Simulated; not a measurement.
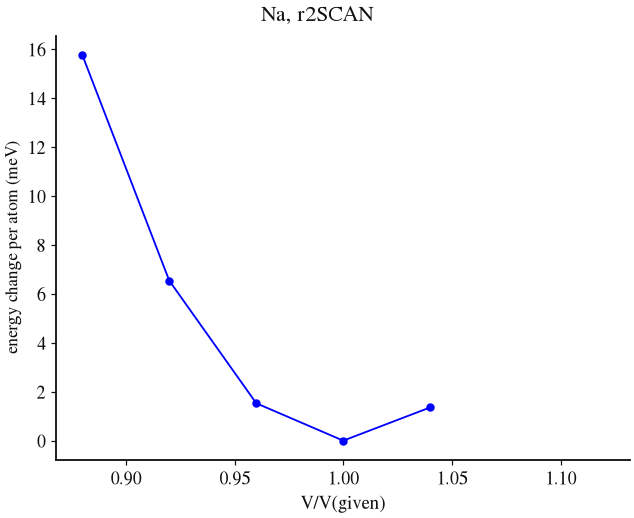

The picture above shows the energy change per atom against V/V(given) for Na, space group Fm-3m (No. 225).

Cell as given: a = 3.764 Å, b = 3.764 Å, c = 3.764 Å, α = 60.00°, β = 60.00°, γ = 60.00°; 1 atom.

Computed with an electronic-structure code: plane-wave DFT, scalar-relativistic PAW made under PBE with cores redone for the functional, no dispersion; the given relaxed cell is scaled uniformly, energy at zero smearing counts from the unscaled cell, pressure at the given Fermi-Dirac smearing is positive in compression. Level: r2SCAN, no spin polarisation.

wave cutoff 500 eV; smearing width 0.1 eV; k mesh 12×12×12.

V(given) is 37.71 Å³/atom.

The points at V/V(given) 1.08 and 1.12 are left out of the plot. What values does the calculation give there?

| V/V(given) | energy change per atom (meV) |
| --- | --- |
| 1.08 | 5.13 |
| 1.12 | 10.91 |

Timing: 7 timed runs behind this (r2SCAN equation of state) needed 3.7 to 7.2 s of wall time each (median 5.8 s), on one thread of Intel Xeon Platinum 8259CL (Skylake/Cascade Lake). The hosts were shared, and the program was a development build.
